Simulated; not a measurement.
**Band-structure calculation of Pt**

The run: band-structure calculation of Pt (2 atoms in the cell). Method and program: DFT with r2SCAN, PAW plane waves, no spin polarisation.

The structure is a generated one, with these elements put on the sites of a known structure type; it need not be a known phase. Figures and captions count atoms from 1; the log counts them from 0 in places.

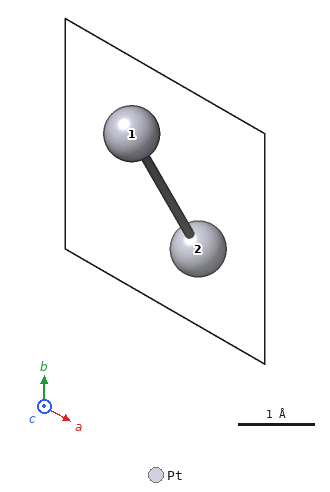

*The input geometry (ball-and-stick view of the reduced cell, along the c axis; atoms are numbered from 1 in the order of the input).*

Near neighbours in the crystal (not all of them lie inside the picture): Pt has 12 Pt at 2.98 to 3.04 Å.

### Input file
```yaml
crystal:
  lattice:
    - [1.520503, 2.633588, 0.0]
    - [-1.520503, 2.633588, 0.0]
    - [0.0, 0.0, 4.824407]
  atoms:
    - { symbol: Pt, position: [0.3333, 0.3334, 0.25] }
    - { symbol: Pt, position: [0.6666, 0.6667, 0.75] }
  symmetry: { tolerance: 0.0003 }
kpoints:
  mp_grid: { grid: [13, 13, 7], shift: [0, 0, 0] }
  band_path:
    path:
      - [0.0, 0.0, 0.0]
      - [0.49999999, -4.0e-08, 0.0]
      - [0.66666662, 0.33333327, 0.0]
      - [0.0, 0.0, 0.0]
      - [0.0, 0.0, 0.5]
      - [0.49999999, -4.0e-08, 0.5]
      - [0.66666662, 0.33333327, 0.5]
      - [0.0, 0.0, 0.5]
      - [0.49999999, -4.0e-08, 0.5]
      - [0.49999999, -4.0e-08, 0.0]
      - [0.66666662, 0.33333327, 0.5]
    npoints: 14
magnetization:
  spin_polarized: false
scf:
  occupations: { method: methfessel_paxton, width: 0.0816 }
  lower_state_search: "off"
  max_iter: 200
hamiltonian:
  pseudopotentials: { kind: paw }
  xc: r2scan
basis:
  ecutwfc: 500
  fft_grid_basis: typed
output:
  forces: true
  stress: true
  eigenvalues: true
  bader: true
  populations: true
  elf: true
  write_potential: true
  volumetric_format: npy
  dos:
    e_range: [-12, 8]
    de: 0.05
    projected: { site_lists: { Pt: [Pt] } }
  write_density: true
checkpoint:
  read: saved_state
```

Machine: 1 thread of an Arm (aarch64) CPU, shared host.

Launched with:
```bash
dft run input.yaml --threads 1 --pin off --max-ram 2560MiB --backend cpu --events-out ev --progress --plain --runs-dir out
```

### What the program printed
```
Warning: the atoms were moved onto the symmetric positions of the space group found under crystal.symmetry.tolerance 3.0e-4 (fractional; no operation is sought that the atoms, as they stand in a round, miss by more than twice it, and no atom is moved by as much as it), and the run uses the moved positions. Before a round's move an operation carried an atom to 1.52e-4 Å from where it should land, the largest such distance. Atom 0 (counting from 0) moved farthest, by 1.76e-4 Å; the longest move in fractions of the cell, of whichever atom, is 0.24 of the tolerance, in 1 round. To run the atoms as typed, lower crystal.symmetry.tolerance until the operations that they miss are no longer found, or set crystal.symmetry.detect: false (a key that needs symmetry detection or time reversal refuses this as the deck is read). The positions used, in the order of the run's atom list: position: [0.3333333333333333, 0.3333333333333333, 0.25]; position: [0.6666666666666666, 0.6666666666666666, 0.75]; The lattice was moved too: crystal.lattice keeps the space group found at crystal.symmetry.tolerance 3.0e-4 only nearly: the operation that it misses by the most changes a squared length by the fraction 2.95e-7. The run uses the lattice that is a stretch of the typed one, with no rotation, onto the one that keeps every operation to a double's rounding (on a very oblique basis the stretch itself rounds by more); the deck's lattice vector that moved farthest moved by 2.59e-7 Å. To run the lattice as typed, set crystal.symmetry.tolerance under 2.95e-7, the least fraction by which an operation that the lattice misses changes a squared length (the same key also sets how far an atom may lie from its image, so lowering it can lose operations that the atoms keep only within it), or set crystal.symmetry.detect: false, as for the atoms. crystal.lattice made exact, in Å and degrees: [[1.5205028703672896, 2.6335882245304596, 0.0], [-1.5205028703672896, 2.6335882245304596, 0.0], [0.0, 0.0, 4.824407]]. Pasted over the deck's crystal.lattice, beside positions in fractional coordinates, it runs the same cell (given as lengths and angles, that cell in the form's own orientation, a rigid turn of the misfit's size from the one run here, for which a checkpoint.post_process_only pass over this run's state can be refused: where this run relaxes nothing, give such a pass this deck's own crystal.lattice, as typed; behind a relaxation, as crystal.lattice, the state's own cell, identity.cell in its checkpoint.json), and a matrix so pasted ends this notice, except on a very skew basis of the lattice, where the rounding of the pasted numbers themselves can read as a misfit: the cell is then moved again, and that move is told again. The lattice as run is in this notice's lattice.as_run_ang field (Run.prep()["deck_notices"] in Python, the deck_notice line of an events file, deck_notices of dft run --dry-run=json, or deck_notices in record.json in the deck's checkpoint.write directory).
Engine: dft, aarch64-unknown-linux-gnu
Pseudopotentials: kind: paw
Pseudopotential: Pt, paw, valence charge 18, recommended cutoff 500 eV (meta_gga), Pt.paw
Functional definition: r2SCAN
  parameter k0 = 0.174
  parameter k1 = 0.065
  parameter a1 = 4.9479
  exchange = r2scan_x(k0 = k0, k1 = k1, a1 = a1)
  correlation = r2scan_c
Crystal: 2 atoms, lattice volume = 38.638 Å³
Basis set: ecut = 500 eV, 977 PW (Γ), exchange–correlation on 96×96×144 points (64 copies of the dense FFT grid, shifted against one another)
Bands: 22, of which v1, the nominal top of the filled ones, is band 18 counted from 1 (17 counted from 0)
Symmetry: 24 space group operations
Space group: P63/mmc (ITA 194), of the structure as read, at distance tolerance 1.0e-3 Å
k-points: 84 of 1183
Non-local potential: Pt, projectors of the file, l = 0: 3, l = 1: 2, l = 2: 2, l = 3: 1
PAW form: soft (Blöchl's): semilocal exchange-correlation on the pseudo side does not see the compensation charge
PAW frozen core: Pt, regenerated for the run's functional (the file was generated under x = pbe(κ = 0.804, μ = 0.2195149727645171), c = pbe(β = 0.06672455060314922))
PAW one-centre angular grid: Pt, 590 points (default); XC on 160 Gauss nodes
Initial density: read from a saved state, or passed on in memory by an earlier SCF of this step, an earlier step, the calling program or the single point that the run made first
Initial wavefunctions: pseudopotential atomic-orbital guess
Functional: x = r2scan, c = r2scan; τ floored in thin density (d = 2e-4 eV/Å³)
iter 1 solved again at ethr=7.13e-6 eV; its pass at ethr=3.10e-3 eV (dr2=2.57e-3 eV) is discarded
SCF iter   1: F=—  HF=-25072.349331 eV  |F-HF|=—  |Δ(HF+E_count)|=         —  Δρ=4.15e-3  dr2=2.61e-3  dr2_τ=5.72e-3  ethr=7.13e-6  ⟨swp⟩=2.1  Hψ=10490  notcnv=0
preconditioner: auto → Kerker (q_TF=auto, 2.696 Å⁻¹)  [metal: Δε(μ)=0.004 eV  Ē_g=7.697 eV  σ=0.082 eV  W_gap=0.04  n_scr=10 (ndim 8)  ℏωp=26.7 eV  f_vac=0.000  D(μ)=6.35/eV (n_scr^D=110)]
SCF iter   2: F=—  HF=-25072.357603 eV  |F-HF|=—  |Δ(HF+E_count)|=   8.27e-3  S|Δr|=    0.00e0  Δρ=1.55e-3  dr2=3.31e-4  dr2_τ=7.02e-5  ethr=7.13e-6  ⟨swp⟩=2.0  Hψ=3024  notcnv=0
SCF iter   3: F=—  HF=-25072.357713 eV  |F-HF|=—  |Δ(HF+E_count)|=   1.10e-4  S|Δr|=    0.00e0  Δρ=2.33e-4  dr2=7.71e-6  dr2_τ=3.13e-6  ethr=9.19e-7  ⟨swp⟩=2.2  Hψ=2882  notcnv=0
SCF iter   4: F=—  HF=-25072.357726 eV  |F-HF|=—  |Δ(HF+E_count)|=   1.28e-5  S|Δr|=    0.00e0  Δρ=6.79e-5  dr2=9.99e-7  dr2_τ=3.93e-7  ethr=2.14e-8  ⟨swp⟩=2.0  Hψ=2709  notcnv=0
SCF iter   5: F=—  HF=-25072.357728 eV  |F-HF|=—  |Δ(HF+E_count)|=   1.97e-6  S|Δr|=    0.00e0  Δρ=3.34e-5  dr2=2.06e-7  dr2_τ=3.86e-8  ethr=2.78e-9  ⟨swp⟩=2.0  Hψ=2696  notcnv=0
SCF iter   6: F=-25072.357728 eV  HF=-25072.357728 eV  |F-HF|=1.38e-8  |Δ(HF+E_count)|=   2.98e-7  S|Δr|=    0.00e0  Δρ=6.31e-6  dr2=1.95e-8  dr2_τ=8.95e-10  ethr=2.78e-10  ⟨swp⟩=8.2  Hψ=11964  notcnv=0
SCF 1 converged in 6 iterations: F = -25072.357728 eV  dr2 = 1.95e-8
  greatest PAW one-centre occupation: 1.000 electrons in one spin orbital (limit 2), on the Pt atom at site 1 (counted from 0), in its partial waves of l = 0
```

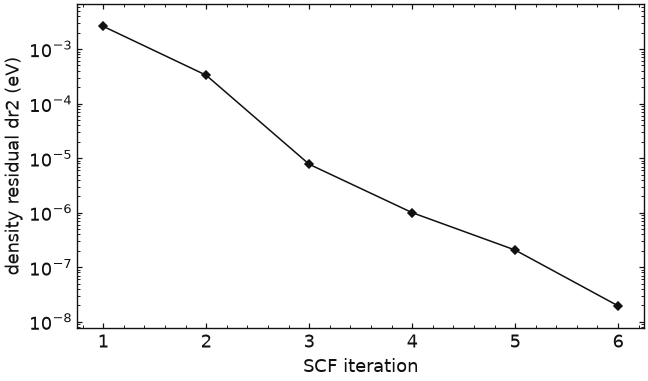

*Convergence of the self-consistent field: density residual dr2 against the SCF iteration.*

The residual falls at every step.

```
NSCF: frozen V_eff on 141 k-points
SCF converged after 6 iterations
Stability not checked: this state was not tested for a lower state beside it, because cold or Methfessel-Paxton smearing, or corrected tetrahedra, fill the levels in a way that the test cannot read (fill_not_monotonic; see scf.lower_state_search)
Free energy (F): -25072.357728 eV
Harris-Foulkes:  -25072.357728 eV  (|F-HF|=1.38e-8)
Internal energy: -25072.357914 eV  (E = F + TS)
E sigma→0 (E₀):  -25072.357774 eV
Entropy (-TS):   0.000186 eV (0.093 meV/atom)
Fermi energy:    16.359192 eV
--- Per-component energies (eV) ---
  E_band       = -498.149205
  E_kinetic    = 1264.187096
  E_local      = -3584.185385  (includes V_loc(G=0)·N_el)
  E_nonlocal   = 405.930972
  E_hartree    = 1316.927570
  E_xc         = -494.166478
  E_vxc        = -666.221952  (∫ρ·V_xc dr)
  E_paw        = -18959.422644  (= ΣΔE_a)
  E_vpaw       = -594.509409  (= ΣTr[D̂ρ^β])
  E_aug_tail   = 0.000313  (compensation charges beyond the density's cutoff)
  E_vtau       = 42.798288  (kinetic-family band-sum trace: ∫τ·v_τ [+ j·A + Jᵃ·Aᵃ] dr)
  E_ewald      = -5021.166369
  E_core_change = -0.462989  (= ΣΔE_core)
  E_smearing   = 0.000186  (= −TS)
  E_closure    = -0.000000  (closes the sum)
  Σ components = -25072.357728   (vs F -25072.357728, Δ=0.00e0)
--- Forces (eV/Å), atoms counted from 1 ---
  atom   1  Pt     0.00000000     0.00000000    -0.00000000
  atom   2  Pt     0.00000000    -0.00000000     0.00000000
  max |Σ_I F_I| component: 1.85e-17 eV/Å
--- Stress (GPa, compression-positive) ---
      -33.046692      -0.000000       0.000000
       -0.000000     -33.046692      -0.000000
        0.000000      -0.000000     -29.828927
  P = ⅓ Tr σ = -31.9741 GPa (-319.741 kbar)
--- Band table (eV; the first three rows and the last of 84) ---
  k-point 0: bands = ["-83.3007", "-83.2884", "-37.0193", "-36.8383", "-36.8383", "-36.8057", "-36.8025", "-36.8025", "8.4981", "11.2126", "13.8758", "13.8758", "13.9269", "14.2401", "14.2401", "14.5441", "14.5441", "16.1525", "16.1525", "17.2827", "21.1661", "31.9458"]
  k-point 1: bands = ["-83.3001", "-83.2890", "-37.0089", "-36.8366", "-36.8366", "-36.8164", "-36.8043", "-36.8043", "8.6768", "11.2078", "13.7925", "13.7925", "13.8665", "14.1672", "14.1672", "14.7311", "14.7311", "16.1392", "16.1392", "16.2786", "22.5124", "31.6964"]
  k-point 2: bands = ["-83.2984", "-83.2907", "-36.9796", "-36.8463", "-36.8316", "-36.8316", "-36.8093", "-36.8093", "9.1901", "11.1140", "13.7003", "13.7003", "13.7242", "13.9962", "13.9962", "14.8009", "15.1125", "15.1125", "16.0590", "16.0590", "25.0719", "31.3485"]
  k-point 83: bands = ["-83.2879", "-83.2877", "-36.9685", "-36.9663", "-36.9176", "-36.9039", "-36.8452", "-36.8421", "12.3336", "12.3573", "13.0492", "13.2106", "13.7514", "13.8780", "14.6804", "14.8927", "16.1358", "16.2466", "20.6269", "21.7670", "21.9147", "23.0707"]
--- Löwdin populations: 2 sites ---
  site symbol       q [e]
     0     Pt     17.8894
     1     Pt     17.8894
  spilling = 0.006142 (of n_electrons = 36.000000)
--- Bader charges: 2 sites ---
  site symbol  charge [e]  shift [e]
     0     Pt      0.0000     0.0000
     1     Pt      0.0000     0.0000
  estimated error of the sums over rays = 2.7e-5 e
```

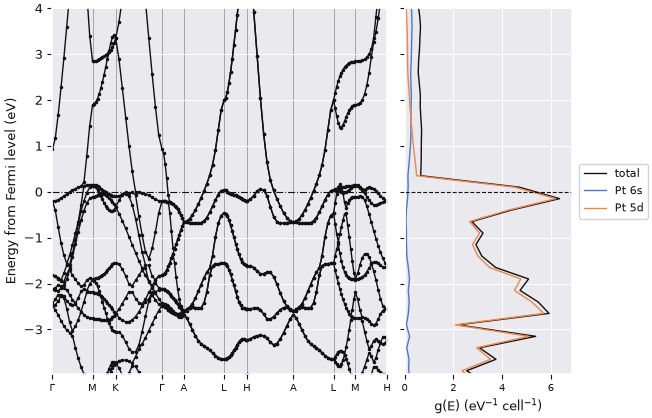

*Band structure along Γ–M–K–Γ–A–L–H–A–L–M–H and density of states (projected on Löwdin-orthogonalised atomic shells), with energies from the Fermi level.*

Bands cross the Fermi level: a metal at this level of theory.

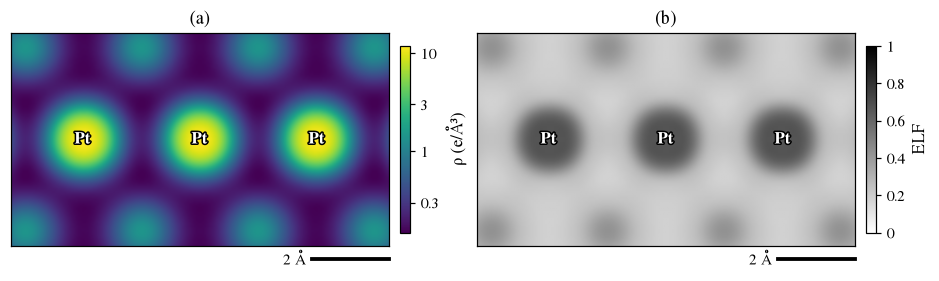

*(a) valence electron density; (b) electron localisation function on the (010) plane of the conventional cell.*

The section cuts through Pt sites. Pt–Pt (3.04 Å): ρ is about 0.23 e/Å³ halfway; the ELF is about 0.25 at the midpoint; no shared electron pair. Away from the nuclei the density in this plane falls to 0.15 e/Å³ at its lowest. The strong features right at Pt lie inside the PAW spheres (semicore, d or f shells) and say nothing about bonding. The plotted fields are those of the smooth pseudo-waves, so they aren't physical inside the PAW spheres.

### Results in brief

- outcome: converged
- space group (tolerance 0.01 Å): P6₃/mmc (194)
- electrons treated: 36
- free energy: −25072.3577 eV
- Fermi energy: 16.359 eV
- pressure: −31.97 GPa
- electronic character: metal
- largest force (length of the vector): under 0.001 eV/Å
- wall time: 19 s
- peak memory: 0.43 GiB

### Remarks

The program warns: the structure was made exactly symmetric. Spin–orbit coupling is left out, which matters for Pt. The cell is under a tension of 32 GPa at this level, so it is not at its volume of zero pressure.
